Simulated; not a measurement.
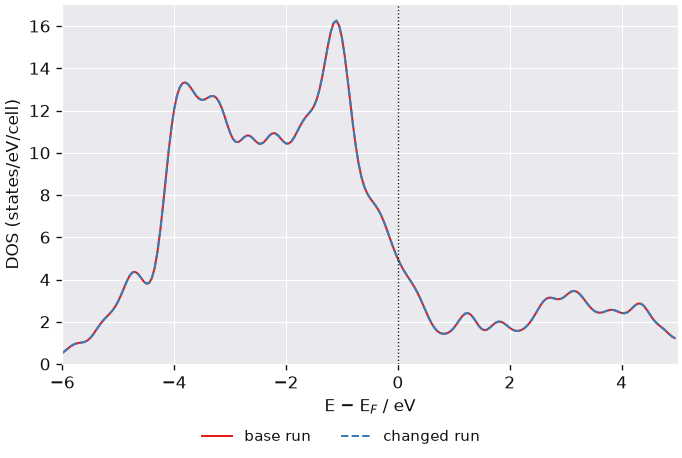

Densities of states of two runs on SrPd₅, space group P1, 6 atoms in the cell, each from its own Fermi level, built from the levels of each run's k mesh with Gaussians 0.4 eV wide, which blur the band edges.

Base run: DFT with LDA, PAW plane waves, spin-polarised, 4×4×4 k mesh, 420 eV cutoff, Fermi-Dirac smearing of 0.1 eV.

The second run changes scf.algorithm from the default to density_mixing.

### What does the change do to the electronic structure?

Almost nothing at this scale: the two curves lie nearly on top of each other. Both runs have no gap on their mesh. The free energy is unchanged within 0.1 meV an atom.

On the base run: The atoms aren't at rest in this cell (largest force 0.9 eV/Å), so the relaxed material can differ. The run started without moments.

Run times: of two timed runs behind this (inputs of 6 atoms), the shorter took 46 s of wall time and the longer 58 s, on one thread of Intel Xeon Platinum 8259CL (Skylake/Cascade Lake). The hosts were shared, so the times are rough. The program was a development build.
